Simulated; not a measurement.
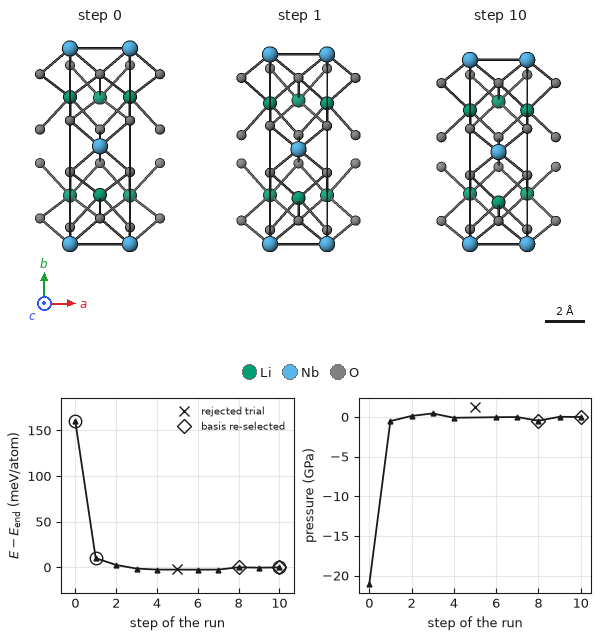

Frames of a relaxation of solid LiNbO₃ (built on the NaFeF3-63 type type), marked on the history of the run. A ball-and-stick model of the conventional cell (2 times the calculation's cell), seen along the c axis. Lengths and directions refer to the drawn axes.

Theory: DFT, PBEsol, plane waves, PAW.

Input file:
```yaml
crystal:
  lattice:
    - [1.56323541, -5.09818483, 0.0]
    - [1.56323541, 5.09818483, 0.0]
    - [0.0, 0.0, 7.3536932]
  atoms:
    - { symbol: Li, position: [0.24833173, 0.75166827, 0.75] }
    - { symbol: Li, position: [0.75166827, 0.24833173, 0.25] }
    - { symbol: Nb, position: [0.0, 0.0, 0.0] }
    - { symbol: Nb, position: [0.0, 0.0, 0.5] }
    - { symbol: O, position: [0.91420705, 0.08579295, 0.75] }
    - { symbol: O, position: [0.08579295, 0.91420705, 0.25] }
    - { symbol: O, position: [0.36843838, 0.63156162, 0.05809459] }
    - { symbol: O, position: [0.63156162, 0.36843838, 0.94190541] }
    - { symbol: O, position: [0.36843838, 0.63156162, 0.44190541] }
    - { symbol: O, position: [0.63156162, 0.36843838, 0.55809459] }
kpoints:
  mp_grid: { grid: [8, 8, 4] }
hamiltonian:
  xc: pbesol
scf:
  occupations: { method: fermi_dirac, width: 0.03 }
relax:
  f_tol: 0.01
  cell: {}
  max_steps: 120
```

Launched with:
```bash
dft run input.yaml --threads 4 --pin off --max-ram 4608MiB --backend cpu --events-out ev --progress --plain --runs-dir out
```

### Describe the path.

The largest moves relative to the cell, 0.24 Å, are those of Li1 and Li2. Li1 goes along −b. By element the largest moves are Li 0.24 Å, O 0.07 Å. Nb stays in place. Cell: a 3.126 → 2.982 Å (−4.6 %), b 10.196 → 9.600 Å (−5.8 %), c 7.354 → 7.363 Å (+0.1 %). Volume −10.1 %. Some distances before and after: Li1–O5 2.303 → 2.045 Å, Nb3–Nb3 3.126 → 2.982 Å, Nb3–O7 2.104 → 1.980 Å, Li1–O7 2.575 → 2.512 Å. Among the angles between lasting bonds that change: O5–Li1–O5 85.5° → 93.6°, Li1–O5–Li1 85.5° → 93.6°, Nb3–O5–Nb4 129.1° → 134.5°. The space group stays Cmcm (No. 63). After 7 accepted moves (10 points after the start) the energy has fallen by 160 meV per atom. The largest force component goes from 2.5 to 0.0042 eV/Å. The pressure goes from −21.10 to 0.00 GPa. The line search rejected the trial step at point 5 of the run, counted from 0. The SCF was repeated twice at an unchanged geometry on a basis and grid sized afresh for the cell, which shifted the energy by 2.5 meV per atom at most. Cost: 48 s on 4 threads of Arm Neoverse V1, with other jobs on the host, peak memory 0.62 GiB. Energy changes below include the shifts from bases selected anew. From step 0 to 1: O atoms move most (0.11 Å), volume −7.8 %, energy −150 meV per atom. From step 1 to 10: Li atoms move most (0.16 Å), volume −2.4 %, energy −10.1 meV per atom.
